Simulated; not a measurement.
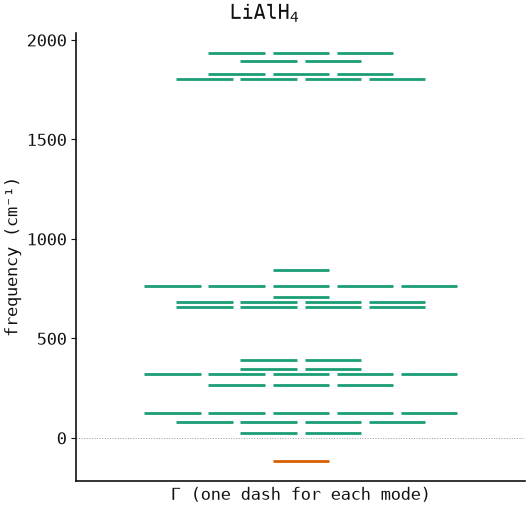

The picture above shows the zone-centre optical phonon frequencies (the three acoustic modes are left out) for LiAlH₄, space group P3_121 (No. 152) (cell built by us, not taken from a database). Imaginary frequencies are drawn as negative.

The given structure:
```
Li Al H
1.0
     8.44127    0.00000    0.00000
    -4.22064    7.31036    0.00000
     0.00000    0.00000    5.28432
Li Al H
3 3 12
Direct
  0.61106 0.61106 0.00000
  0.38894 0.00000 0.33333
  0.00000 0.38894 0.66667
  0.00000 0.61466 0.16667
  0.38534 0.38534 0.50000
  0.61466 0.00000 0.83333
  0.83448 0.64376 0.06947
  0.53256 0.45868 0.73000
  0.45868 0.53256 0.27000
  0.64376 0.83448 0.93053
  0.16552 0.80929 0.26386
  0.35624 0.19071 0.40280
  0.54132 0.07388 0.06333
  0.46744 0.92612 0.60334
  0.92612 0.46744 0.39666
  0.07388 0.54132 0.93667
  0.19071 0.35624 0.59720
  0.80929 0.16552 0.73614
```

Calculation: harmonic phonon frequencies at the zone centre with atoms at rest in the given cell, without the long-range term of polar modes, the three translations left out, imaginary frequencies are negative; plane waves with PAW datasets, Γ-centred k mesh. Level: PBE, no spin polarisation.

- wave cutoff: 420 eV
- k mesh: 3×3×4
- occupations: fixed
- pressure: 0 GPa
- phonon method: linear response

Question: What do the frequencies say about stability?

Answer: One mode is imaginary, the softest at 115.4i cm⁻¹, so the structure is dynamically unstable.

Question: What is the highest frequency?

Answer: The highest mode lies at 1941.2 cm⁻¹ (without the field of polar modes).

Run time: the PBE phonon run behind this took 5.3 min on one thread of Arm Neoverse V1, with a peak memory of 1.1 GiB. Launch command: `dft run input.yaml --threads 1 --pin off --max-ram 2560MiB --backend cpu --events-out ev --progress --plain --runs-dir out`. The host was shared, so the time is rough. The program was a development build.
